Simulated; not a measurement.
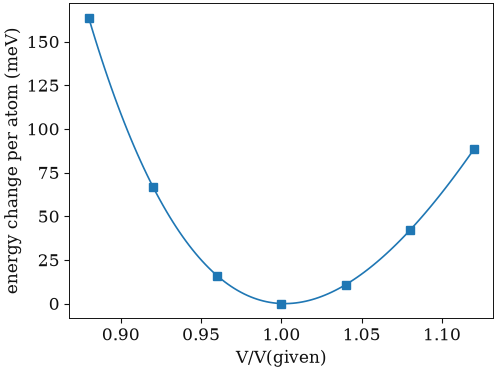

The plot gives the computed energy change per atom against V/V(given).

Calculation: plane-wave DFT, scalar-relativistic PAW made under PBE with cores redone for the functional, no dispersion; the given relaxed cell is scaled uniformly, energy at zero smearing counts from the unscaled cell, pressure at the given Fermi-Dirac smearing is positive in compression. Level: r2SCAN, no spin polarisation.

> For which of these solids was it computed?
A. Al, P6_3/mmc (No. 194), 16.0 Å³/atom
B. Au, P6_3/mmc (No. 194), 17.6 Å³/atom
C. Mg, Pm-3m (No. 221), 26.8 Å³/atom

B, Au: energy change per atom from 0 meV to 164 meV, V0 17.59 Å³/atom, B0 150 GPa. The others give: Mg, energy change per atom from 0.00 meV to 36.84 meV, V0 26.84 Å³/atom, B0 24.2 GPa; Al, energy change per atom from 0.00 meV to 81.44 meV, V0 15.96 Å³/atom, B0 91.4 GPa.

Run times: 21 timed runs behind this (r2SCAN equation of state) took 3 to 19 s of wall time each (median 12 s), on one thread of Intel Xeon Platinum 8259CL (Skylake/Cascade Lake). The hosts were shared, so the times are rough. The program was a development build.
